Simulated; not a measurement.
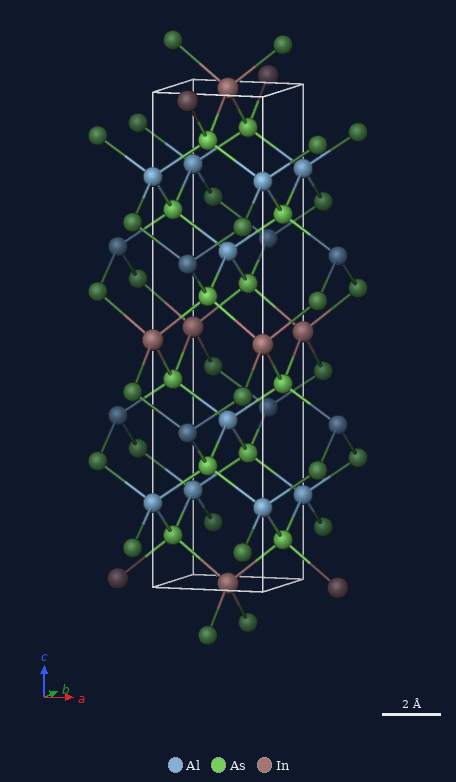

*The input geometry (ball-and-stick view of the cell 2 times as large as that of the calculation, set on its symmetry axes, seen slightly off an axis; neighbours outside the cell are drawn fainter). An atom can appear more than once, as a periodic image.*

Near neighbours in the periodic cell (some may lie outside the picture): Al has 4 As at 2.47 to 2.48 Å; As has 4 Al at 2.48 Å; As has 2 Al at 2.47 Å and 2 In at 2.61 Å; In has 4 As at 2.61 Å.

**Run report: Al2InAs3, band-structure calculation**

The run: band-structure calculation of Al2InAs3 (I-4m2, 6 atoms in the cell). Method and program: DFT, PBE, plane waves, PAW, no spin polarisation.

The structure was built on a prototype by a generator; it need not be a known phase. The geometry comes from this level: r2SCAN.

What the program printed:
```
basis.fft_grid_basis auto: the FFT boxes are laid along the combinations [[1, -1, 0], [0, 1, 0], [1, 0, 1]] of the cell's own vectors, 5.811, 9.211 and 4.109 Å long. The dense box has 40×64×30 points. Along the cell's own vectors, as sized, it would have 64×64×64, 3.41 times as many. Of the 8 symmetry operations that the crystal satisfies within crystal.symmetry.tolerance (time reversal apart; of a slab, those that keep its plane) the dense box along the cell's own vectors carries 8, and the one as laid loses 7 of those. basis.fft_grid_basis: typed keeps the cell's own vectors: state it where this run's energies or levels are differenced outside the engine with another run's, or held beside a run that keeps those vectors. Those combinations have planes normal to reciprocal vector 3, as the cell's own vectors have. Each planar average written beside output.write_density, output.write_potential has a row for each plane of the box: 30. The volumetric files lie along those combinations, not along the cell's own vectors: a cube or XSF file states them, and fields.json those of NumPy files.
scf.n_extra_bands = 5 over 32 filled bands (N_el = 64.0): the run solves 37 bands
Engine: dft, aarch64-unknown-linux-gnu
Pseudopotentials: kind: paw
Pseudopotential: Al, paw, valence charge 3, recommended cutoff 420 eV (normal), Al.paw
Pseudopotential: As, paw, valence charge 15, recommended cutoff 420 eV (normal), As.paw
Pseudopotential: In, paw, valence charge 13, recommended cutoff 420 eV (normal), In.paw
Functional definition: PBE
  parameter kappa = 0.804
  parameter beta = 0.06672455060314922
  exchange = pbe_x(kappa = kappa, mu = beta*pi^2/3)
  correlation = pbe_c(beta = beta)
Crystal: 6 atoms, lattice volume = 147.596 Å³
Basis set: ecut = 420 eV, 2865 PW (Γ), FFT grids on a1−a2, a2, a1+a3, exchange–correlation on 80×128×60 points (8 copies of the dense FFT grid, shifted against one another)
Bands: 37, of which v1, the nominal top of the filled ones, is band 32 counted from 1 (31 counted from 0)
Symmetry: 8 space group operations
Space group: I-4m2 (ITA 119), of the structure as read, at distance tolerance 5.3e-5 Å
k-points: 59 of 512 (time reversal used)
Non-local potential: Al, projectors of the file, l = 0: 2, l = 1: 2, l = 2: 1
Non-local potential: As, projectors of the file, l = 0: 2, l = 1: 2, l = 2: 3, l = 3: 1
Non-local potential: In, projectors of the file, l = 0: 2, l = 1: 2, l = 2: 2, l = 3: 2
PAW form: soft (Blöchl's): semilocal exchange-correlation on the pseudo side does not see the compensation charge
PAW one-centre angular grid: Al, 110 points (default); XC on 64 Gauss nodes
PAW one-centre angular grid: As, 590 points (default); XC on 64 Gauss nodes
PAW one-centre angular grid: In, 590 points (default); XC on 64 Gauss nodes
Initial density: superposition of atomic densities (neutral atoms: chi_scale 0, normalization atom), corrected by the library's trained network
Initial wavefunctions: pseudopotential atomic-orbital guess
Functional: x = pbe(κ = 0.804, μ = 0.2195149727645171), c = pbe(β = 0.06672455060314922)
SCF iter   1: F=—  HF=-21243.584385 eV  |F-HF|=—  |Δ(HF+E_count)|=         —  Δρ=1.83e-3  dr2=9.46e-3  ethr=1.77e-3  ⟨swp⟩=7.4  Hψ=9332  notcnv=0
preconditioner: auto → Resta (q_TF=auto, 2.374 Å⁻¹)  ε∞=3.8  [insulator: Δε(μ)=1.028 eV  Ē_g=10.703 eV  σ=0.020 eV  W_gap=1.00  n_scr=42 (ndim 8)  ℏωp=17.8 eV  f_vac=0.029  D(μ)=0.00/eV (n_scr^D=0)  ε∞_Penn≈3.8]
SCF iter   2: F=—  HF=-21243.580948 eV  |F-HF|=—  |Δ(HF+E_count)|=   3.44e-3  Δρ=9.45e-4  dr2=2.43e-3  ethr=1.48e-5  ⟨swp⟩=2.2  Hψ=3847  notcnv=0  defer=58
SCF iter   3: F=—  HF=-21243.580592 eV  |F-HF|=—  |Δ(HF+E_count)|=   3.56e-4  Δρ=3.11e-4  dr2=2.11e-4  ethr=3.79e-6  ⟨swp⟩=2.0  Hψ=3059  notcnv=0  defer=58
SCF iter   4: F=—  HF=-21243.580585 eV  |F-HF|=—  |Δ(HF+E_count)|=   7.19e-6  Δρ=1.15e-4  dr2=3.27e-5  ethr=3.30e-7  ⟨swp⟩=2.0  Hψ=4013  notcnv=0  defer=58
SCF iter   5: F=—  HF=-21243.580622 eV  |F-HF|=—  |Δ(HF+E_count)|=   3.77e-5  Δρ=4.41e-5  dr2=4.35e-6  ethr=5.11e-8  ⟨swp⟩=2.0  Hψ=4013  notcnv=0  defer=58
SCF iter   6: F=—  HF=-21243.580627 eV  |F-HF|=—  |Δ(HF+E_count)|=   4.94e-6  Δρ=1.55e-5  dr2=3.62e-7  ethr=6.79e-9  ⟨swp⟩=2.0  Hψ=4013  notcnv=0  defer=58
SCF iter   7: F=-21243.580628 eV  HF=-21243.580628 eV  |F-HF|=4.00e-8  |Δ(HF+E_count)|=   5.60e-7  Δρ=3.70e-6  dr2=1.79e-8  ethr=1.56e-10  ⟨swp⟩=12.9  Hψ=16201  notcnv=0
SCF 1 converged in 7 iterations: F = -21243.580628 eV  dr2 = 1.79e-8
  greatest PAW one-centre occupation: 0.999 electrons in one spin orbital (limit 2), on the As atom at site 5 (counted from 0), in its partial waves of l = 2
```

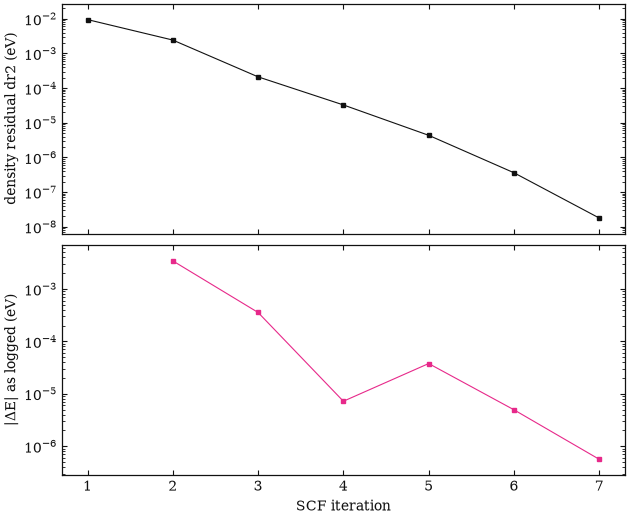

*Convergence of the self-consistent field: density residual dr2 and size of the energy change against the SCF iteration.*

The residual falls at every step.

```
NSCF: frozen V_eff on 94 k-points
SCF converged after 7 iterations
Free energy (F): -21243.580628 eV
Harris-Foulkes:  -21243.580628 eV  (|F-HF|=4.00e-8)
Internal energy: -21243.580628 eV  (E = F + TS)
E sigma→0 (E₀):  -21243.580628 eV
Fermi energy:    7.386591 eV
--- Per-component energies (eV) ---
  E_band       = -855.241530
  E_kinetic    = 599.484239
  E_local      = -7743.397655  (includes V_loc(G=0)·N_el)
  E_nonlocal   = -1623.308409
  E_hartree    = 3962.133111
  E_xc         = -532.277728
  E_vxc        = -394.931984  (∫ρ·V_xc dr)
  E_paw        = -10596.927091  (= ΣΔE_a)
  E_vpaw       = 382.647908  (= ΣTr[D̂ρ^β])
  E_aug_tail   = 0.000048  (compensation charges beyond the density's cutoff)
  E_ewald      = -5309.287142
  E_smearing   = -0.000000  (= −TS)
  E_closure    = 0.000000  (closes the sum)
  Σ components = -21243.580628   (vs F -21243.580628, Δ=0.00e0)
--- Forces (eV/Å), atoms counted from 1 ---
  atom   1  Al     0.00000000     0.00000000    -0.01103707
  atom   2  As    -0.00000000     0.00000000    -0.00000000
  atom   3  Al     0.00000000     0.00000000     0.01103707
  atom   4  As    -0.00000000    -0.00000000     0.04853412
  atom   5  In     0.00000000    -0.00000000     0.00000000
  atom   6  As    -0.00000000    -0.00000000    -0.04853412
  max |Σ_I F_I| component: 1.39e-17 eV/Å
--- Stress (GPa, compression-positive) ---
        1.942932       0.000000       0.000000
        0.000000       1.942932       0.000000
        0.000000       0.000000       1.940311
  P = ⅓ Tr σ = 1.9421 GPa (19.421 kbar)
--- Band table (eV; the first three rows and the last of 59) ---
  k-point 0: bands = ["-27.8181", "-27.8181", "-27.8133", "-27.8131", "-27.8006", "-27.8006", "-27.7948", "-27.7946", "-27.7941", "-27.7941", "-27.7428", "-27.7373", "-27.7373", "-27.7322", "-27.7281", "-7.4220", "-7.2695", "-7.2695", "-7.2034", "-7.1863", "-4.9956", "-3.7348", "-3.7212", "2.0981", "2.6445", "4.7408", "4.7408", "5.1574", "5.1574", "6.6612", "6.8580", "6.8580", "7.8948", "8.5187", "8.9553", "9.5435", "10.0087"]
  k-point 1: bands = ["-27.8181", "-27.8180", "-27.8131", "-27.8129", "-27.8007", "-27.8006", "-27.7948", "-27.7947", "-27.7939", "-27.7939", "-27.7425", "-27.7373", "-27.7373", "-27.7322", "-27.7280", "-7.4092", "-7.2894", "-7.2736", "-7.1984", "-7.1923", "-4.7915", "-3.6219", "-3.6123", "1.9140", "2.4030", "4.3227", "4.3795", "4.9437", "5.0185", "5.4732", "6.2535", "6.3897", "9.3676", "9.4847", "9.9494", "10.2655", "10.2882"]
  k-point 2: bands = ["-27.8183", "-27.8180", "-27.8127", "-27.8126", "-27.8009", "-27.8007", "-27.7949", "-27.7948", "-27.7936", "-27.7936", "-27.7419", "-27.7374", "-27.7374", "-27.7324", "-27.7278", "-7.3885", "-7.3326", "-7.2680", "-7.2080", "-7.1869", "-4.2290", "-3.3874", "-3.3202", "1.6337", "1.9156", "3.4036", "3.5781", "3.6785", "5.1277", "5.4262", "5.4380", "5.6030", "9.2632", "9.5519", "10.1390", "10.6123", "11.6059"]
  k-point 58: bands = ["-27.8181", "-27.8181", "-27.8133", "-27.8131", "-27.8006", "-27.8006", "-27.7948", "-27.7946", "-27.7941", "-27.7941", "-27.7428", "-27.7373", "-27.7373", "-27.7322", "-27.7281", "-7.4227", "-7.2695", "-7.2695", "-7.2031", "-7.1863", "-4.6816", "-4.5950", "-3.0648", "1.2494", "4.3995", "4.5227", "4.5227", "4.7782", "5.7971", "5.7971", "6.2796", "6.2796", "8.3016", "8.9535", "9.7541", "9.9650", "10.0868"]
```

File rho_z.tsv:
```
# z_ang	rho[e/angstrom^3]
# format = dft-planar-average/11
# lattice	-2.054612805	2.054612805	8.740839962
# lattice	2.054612805	-2.054612805	8.740839962
# lattice	2.054612805	2.054612805	-8.740839962
# sites	6
# site	13	0.000000000	0.000000000	14.500439245
# site	33	2.054612805	-0.000000000	4.370419981
# site	13	0.000000000	0.000000000	2.981240679
# site	33	0.000000000	2.054612805	1.616954471
# site	49	0.000000000	0.000000000	8.740839962
# site	33	0.000000000	2.054612804	7.123885491
0.000000	3.173226e-1
0.307038	3.115674e-1
0.614076	2.959296e-1
0.921114	2.746559e-1
1.228152	2.529822e-1
1.535190	2.355127e-1
1.842229	2.258179e-1
2.149267	2.275238e-1
2.456305	2.462593e-1
2.763343	2.914002e-1
3.070381	3.753758e-1
3.377419	5.074469e-1
3.684457	6.819697e-1
3.991495	8.684420e-1
4.298533	1.015136e0
4.605571	1.071165e0
4.912609	1.015136e0
5.219648	8.684420e-1
5.526686	6.819697e-1
5.833724	5.074469e-1
6.140762	3.753758e-1
6.447800	2.914002e-1
6.754838	2.462593e-1
7.061876	2.275238e-1
7.368914	2.258179e-1
7.675952	2.355127e-1
7.982990	2.529822e-1
8.290028	2.746559e-1
8.597067	2.959296e-1
8.904105	3.115674e-1
```

File v_z.tsv:
```
# z_ang	v_es[eV]	v_tot[eV]
# format = dft-planar-average/11
# xc	pbe
# density_cutoff_ev	1680
# datasets	Al=:simpson_from_first_knot:soft	As=:simpson_from_first_knot:soft	In=:simpson_from_first_knot:soft
# lattice	-2.054612805	2.054612805	8.740839962
# lattice	2.054612805	-2.054612805	8.740839962
# lattice	2.054612805	2.054612805	-8.740839962
# sites	6
# site	13	0.000000000	0.000000000	14.500439245
# site	33	2.054612805	-0.000000000	4.370419981
# site	13	0.000000000	0.000000000	2.981240679
# site	33	0.000000000	2.054612805	1.616954471
# site	49	0.000000000	0.000000000	8.740839962
# site	33	0.000000000	2.054612804	7.123885491
0.000000	4.549528e0	-4.461667e0
0.307038	4.554555e0	-4.446862e0
0.614076	4.569184e0	-4.403685e0
0.921114	4.597128e0	-4.329186e0
1.228152	4.627740e0	-4.236514e0
1.535190	4.626945e0	-4.172514e0
1.842229	4.600440e0	-4.156288e0
2.149267	4.617153e0	-4.142097e0
2.456305	4.753515e0	-4.060254e0
2.763343	5.032013e0	-3.877922e0
3.070381	5.413445e0	-3.615398e0
3.377419	5.836015e0	-3.313742e0
3.684457	6.250823e0	-3.003989e0
3.991495	6.609847e0	-2.723349e0
4.298533	6.854736e0	-2.526215e0
4.605571	6.941635e0	-2.455356e0
4.912609	6.854736e0	-2.526215e0
5.219648	6.609847e0	-2.723349e0
5.526686	6.250823e0	-3.003989e0
5.833724	5.836015e0	-3.313742e0
6.140762	5.413445e0	-3.615398e0
6.447800	5.032013e0	-3.877922e0
6.754838	4.753515e0	-4.060254e0
7.061876	4.617153e0	-4.142097e0
7.368914	4.600440e0	-4.156288e0
7.675952	4.626945e0	-4.172514e0
7.982990	4.627740e0	-4.236514e0
8.290028	4.597128e0	-4.329186e0
8.597067	4.569184e0	-4.403685e0
8.904105	4.554555e0	-4.446862e0
```

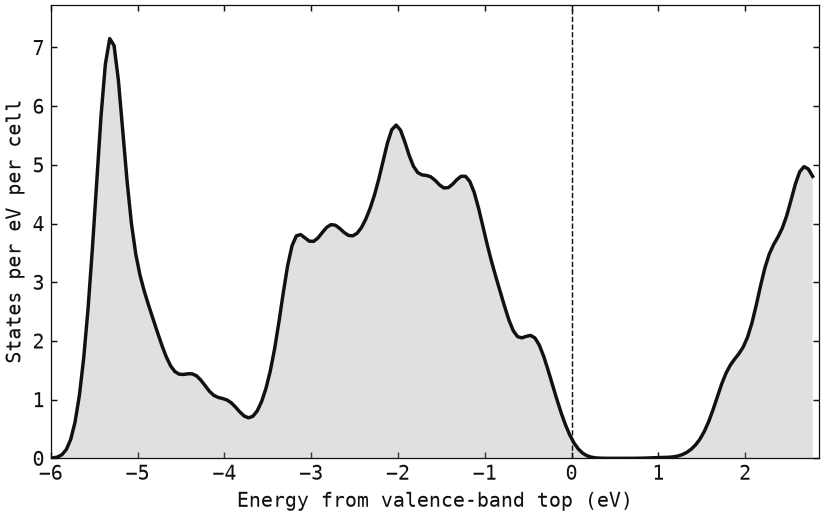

*Density of states (the curve is built from the levels of the k mesh with Gaussians 0.3 eV wide, which also blur the band edges), with energies from the valence-band top.*

There is a gap of 1.04 eV on the k-point mesh. The curves stop near 2.3 eV above the Fermi level, where the computed bands end. Small ripples come from the finite k-point mesh.

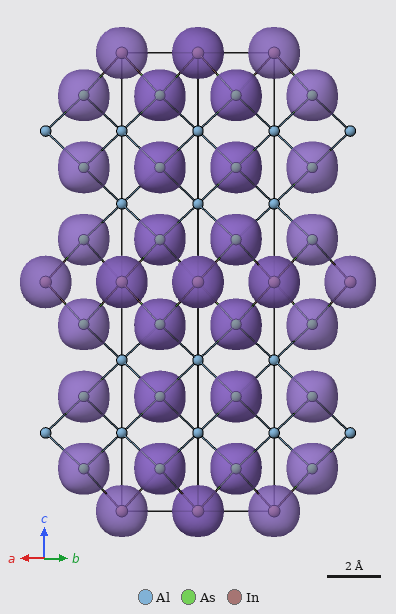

*Isosurface of the valence charge density (pseudo) at 0.5 e/Å³ (purple), seen along [110]. Sticks mark near contacts. The outline is the cell set on symmetry axes.*

At this value the density breaks into separate islands; it holds about 70 % of the electrons treated as valence (semicore included). It is pinched off along the Al–As (2.47 Å) and In–As (2.61 Å) contacts. On the grid the lowest density along these lines, outside the cores, is 0.34 e/Å³ (Al–As, 2.47 Å) and 0.42 e/Å³ (In–As, 2.61 Å). The fields are those of the smooth PAW valence density.

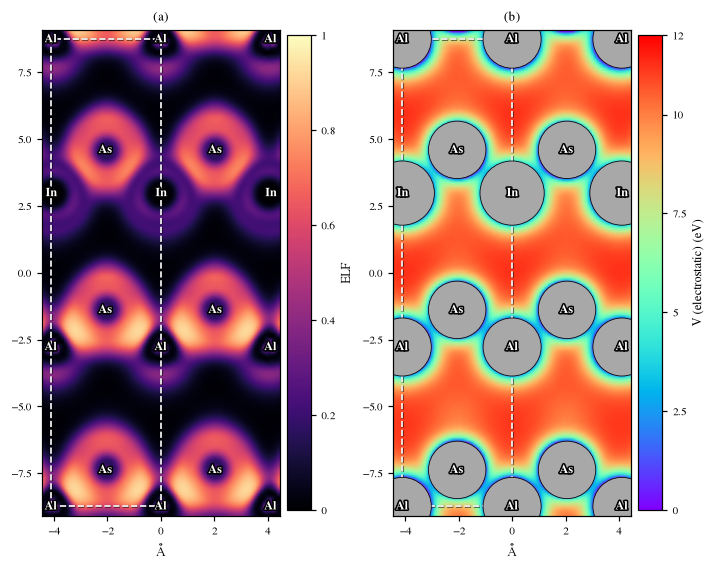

*(a) ELF; (b) electrostatic potential (local pseudopotential plus Hartree) felt by an electron on the (010) plane of the conventional cell. Grey discs, where drawn, cover atomic cores.*

In–As (2.61 Å): the ELF is about 0.55 at the midpoint. Outside the cores the potential energy rises away from the atoms and is highest about 2.4 Å from the nearest atoms; outside the discs it spans about 11 eV, and its zero is arbitrary.

This output came from the following input.

The input:
```yaml
crystal:
  lattice:
    - [-2.0546128045, 2.0546128045, 8.7408399623]
    - [2.0546128045, -2.0546128045, 8.7408399623]
    - [2.0546128045, 2.0546128045, -8.7408399623]
  atoms:
    - { symbol: Al, position: [0.8294648631, 0.8294648631, 0.0] }
    - { symbol: As, position: [0.25, 0.75, 0.5] }
    - { symbol: Al, position: [0.1705351369, 0.1705351369, 0.0] }
    - { symbol: As, position: [0.592494227, 0.092494227, 0.5] }
    - { symbol: In, position: [0.5, 0.5, 0.0] }
    - { symbol: As, position: [0.907505773, 0.407505773, 0.5] }
kpoints:
  mp_grid: { grid: [8, 8, 8] }
  band_path:
    path:
      - [[0.0, 0.0, 0.0], [1.041814481448e-17, -1.041814481448e-17, 0.5], [0.25, 0.25, 0.25], [-1.771949822187e-17, 0.5, 1.771949822187e-17], [0.0, 0.0, 0.0], [0.5, 0.5, -0.5], [0.2638131793873, 0.7361868206127, -0.2638131793873]]
      - [[-0.2638131793873, 0.2638131793873, 0.2638131793873], [0.0, 0.0, 0.0]]
      - [[1.041814481448e-17, -1.041814481448e-17, 0.5], [-0.02762635877457, 0.02762635877457, 0.5]]
      - [[0.5, 0.5, -0.02762635877457], [0.5, 0.5, -0.5]]
    npoints: 10
hamiltonian:
  xc: pbe
scf:
  occupations: { method: fermi_dirac, width: 0.02 }
  n_extra_bands: 5
output:
  forces: true
  stress: true
  eigenvalues: true
  write_density: true
  write_potential: true
  elf: true
  volumetric_format: npy
```

Command:
```bash
dft run input.yaml --threads 4 --pin off --max-ram 6451MiB --backend cpu --events-out ev --progress --plain --runs-dir out
```

Results in brief:

```tsv
quantity	value
outcome	converged
space group (tolerance 0.01 Å)	I-4m2 (119)
electrons treated	64
free energy	−21243.5806 eV
Fermi energy	7.387 eV
gap on the k-point mesh	1.04 eV
pressure	1.94 GPa
largest force (length of the vector)	0.049 eV/Å
hardware	4 threads of Arm Neoverse V2, 24 GiB of memory available, shared host
wall time	15 s (CPU time 58 s)
peak memory	0.71 GiB
```
